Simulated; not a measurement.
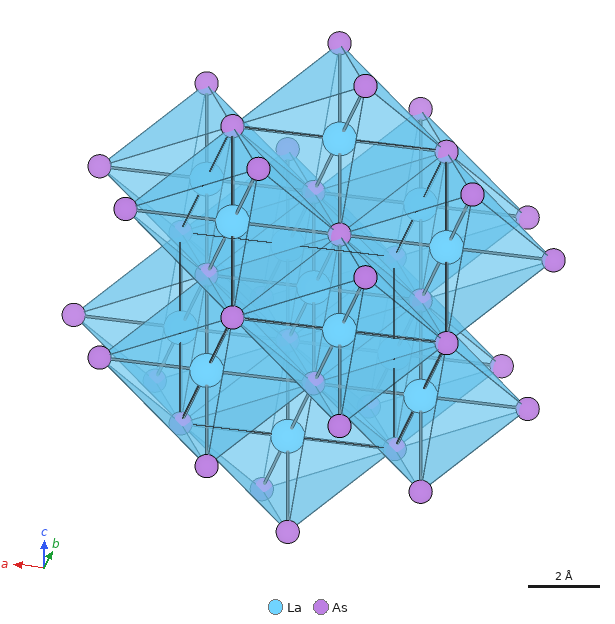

Polyhedral drawing of the structure, looking from a general direction. The parallelepiped is the conventional unit cell. A few atoms beyond the faces are included.

Lattice parameters: a = 6.228 Å, b = 6.228 Å, c = 6.228 Å, α = 90.00°, β = 90.00°, γ = 90.00°.

The composition is LaAs.

What lattice type does the structure have?

Answer. Face-centred cubic.

Determine the space group.

Answer. Fm-3m (No. 225), with La on 4b and As on 4a.

Describe the environment of the La atoms.

Answer. Each La has six As in an octahedral arrangement at about 3.1 Å.

Describe the bonded network.

Answer. The bonds build a three-dimensional framework.

What polyhedra appear, and what do they share?

Answer. The polyhedra are LaAs6 octahedra; they share corners and edges.

Starting structure: a structure type known for this compound. The cell was then strained or its atoms displaced on purpose. The program was used for an electronic-structure calculation on it.

Cost: the HSE06 single point behind this (2 atoms in its input) took 21 s of wall time on 4 threads of AMD EPYC 7B13 (Zen 3), with a peak memory of 2.1 GiB. The host was shared with other jobs. The program was a development build.
